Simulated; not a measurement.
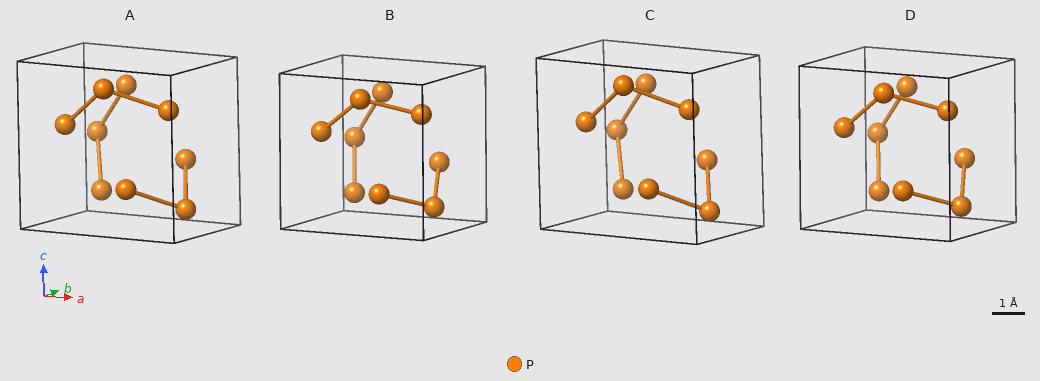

4 geometries from one relaxation of a crystal of P (a generated structure, set up in R32) (coarse preliminary run), in shuffled order. A ball-and-stick model of the cell of the calculation, seen slightly off an axis.

The calculation used DFT PBE, scalar-relativistic, plane waves, PAW. Set-up: plane-wave cutoff 420 eV; k-point mesh 3 × 3 × 3; occupations gaussian; smearing width 0.1 eV; no spin polarisation; cell and atoms relaxed; force threshold 0.04 eV/Å; at most 70 steps.

Put them in the order of the run, from the start to the converged end.

B, D, A, C. They are steps 0, 1, 2, 9, at +568 meV per atom, +122 meV per atom, +21.6 meV per atom relative to the last. Over 5 accepted moves (9 points after the start) the energy falls by 568 meV per atom. The largest force component goes from 3.1 to 0.016 eV/Å. The pressure goes from 44.58 to 0.05 GPa. The line search rejected the trial steps at points 3, 5 of the run, counted from 0. At 2 points the geometry stayed and the basis and grid were re-selected for the new cell (energy shift of 6.9 meV per atom at most each time). The largest moves relative to the cell, 0.13 Å, are those of P atoms. Cell: a = b = c 4.989 → 5.491 Å (+10.0 %), α 91.1° → 92.6°, β 91.1° → 92.6°, γ 91.1° → 92.6°. Volume +32.9 %. Near-neighbour distances that change, for instance: P–P 2.910 → 3.380 Å, P–P 2.066 → 2.346 Å, P–P 2.063 → 2.322 Å, P–P 2.040 → 2.259 Å. Bond angles that change, for instance: P–P–P 106.9° → 94.9°, P–P–P 110.9° → 103.1°, P–P–P 101.9° → 107.9°. The space group stays R32 (No. 155).

Limits of the set-up: the k-point mesh may be coarse for a cell with partly filled bands.

Cost: the PBE cell relaxation behind this (9 atoms in its input) took 29 s (wall time) on one thread of Arm Neoverse V2, with a peak memory of 0.33 GiB. Launch command: `dft run input.yaml --threads 1 --pin off --max-ram 2560MiB --backend cpu --events-out ev --progress --plain --runs-dir out`. The host was shared, so the time is rough. The program was a development build.
